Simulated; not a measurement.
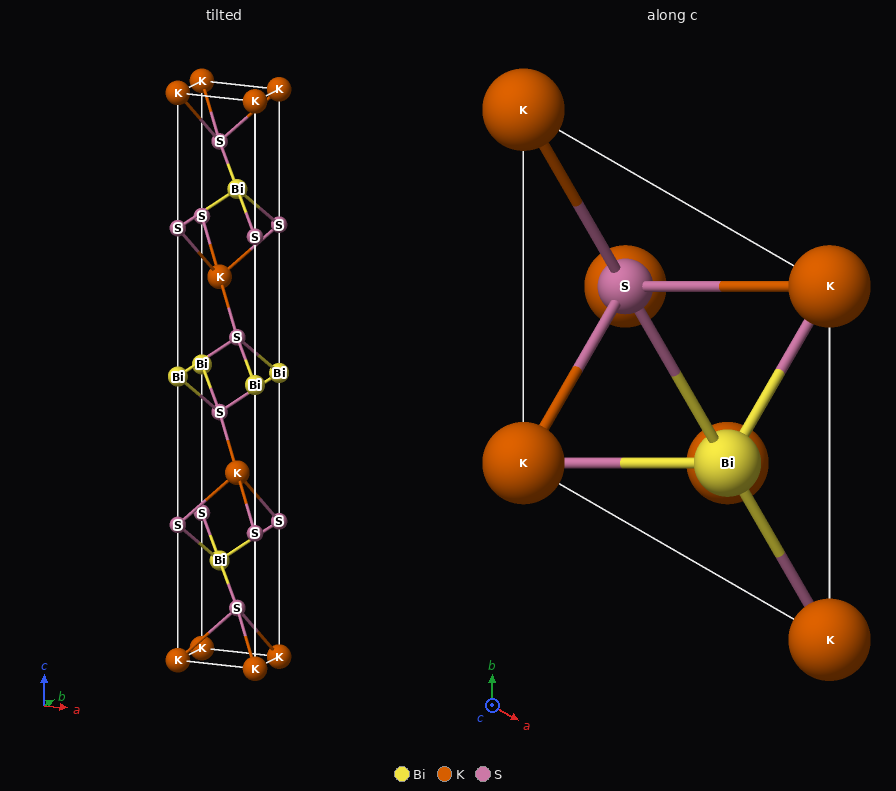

Ball-and-stick drawing of the structure, looking slightly off an axis and along the c axis. The frame is the conventional unit cell; atoms at its boundary are shown with their periodic copies. Cell: a = 4.16 Å, b = 4.16 Å, c = 22.46 Å, α = 90.00°, β = 90.00°, γ = 120.00°.

Where the cell comes from: a generated cell, made by putting these elements into a known structure type (the compound may or may not exist in this form). No relaxation was applied. It went into a calculation with the program.

Describe the arrangement of the atoms.

Answer. Its composition is KBiS2. The symmetry is that of R-3m (No. 166), on a rhombohedral (trigonal R) lattice. Its structure type: α-NaFeO₂ type. Content of the cell: 3 K, 3 Bi, 6 S (Z = 3). Each Bi has six S in an octahedral arrangement at about 2.9 Å. K bonds to six S in a distorted octahedral arrangement at about 3.2 Å. S is surrounded by three Bi and three K in a distorted octahedral arrangement (about 2.9 Å to Bi, 3.2 Å to K). With all bonds counted the structure is a three-dimensional framework. Leaving out the bonds to K, what remains is BiS2 layers parallel to (001).

Results below were computed with an electronic-structure code, DFT, PAW plane waves, r2SCAN; the settings were a cutoff energy of 500 eV, k-points about 0.25 Å⁻¹ apart, Gaussian smearing of 0.04 eV, no spin polarisation.

Classify it as metallic or gapped, with the value.

Answer. A semiconductor at this level, with a gap of 1.82 eV on the k-mesh.

What does a Bader analysis give?

Answer. K +0.81 e; Bi +1.37 e; S -1.09 e.

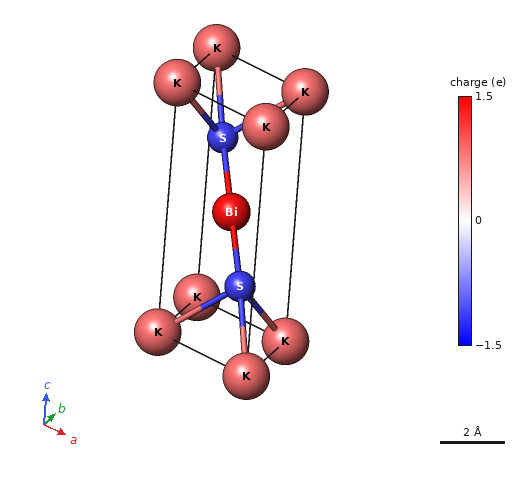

The atoms coloured by those charges. The run's cell of 4 atoms is drawn, so axes and origin can differ from the first picture.

Are forces and stress small enough to call this relaxed?

Answer. No. The largest force is 0.31 eV/Å, on S. The pressure is -1.7 GPa, so the cell would contract.

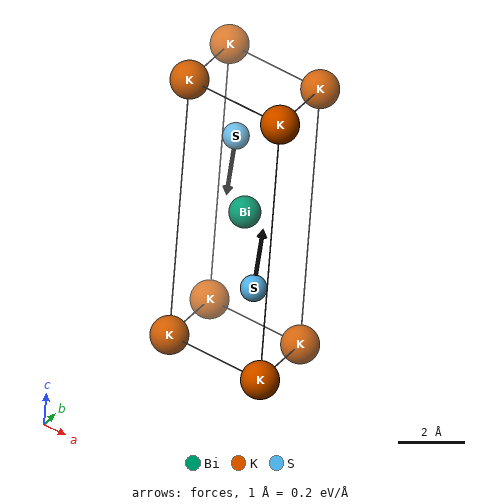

The forces as arrows. The run's cell of 4 atoms is drawn, so axes and origin can differ from the first picture.

Cost: the run behind this (4 atoms in its input) took 48 s on one thread (processor not recorded). The program was a development build.
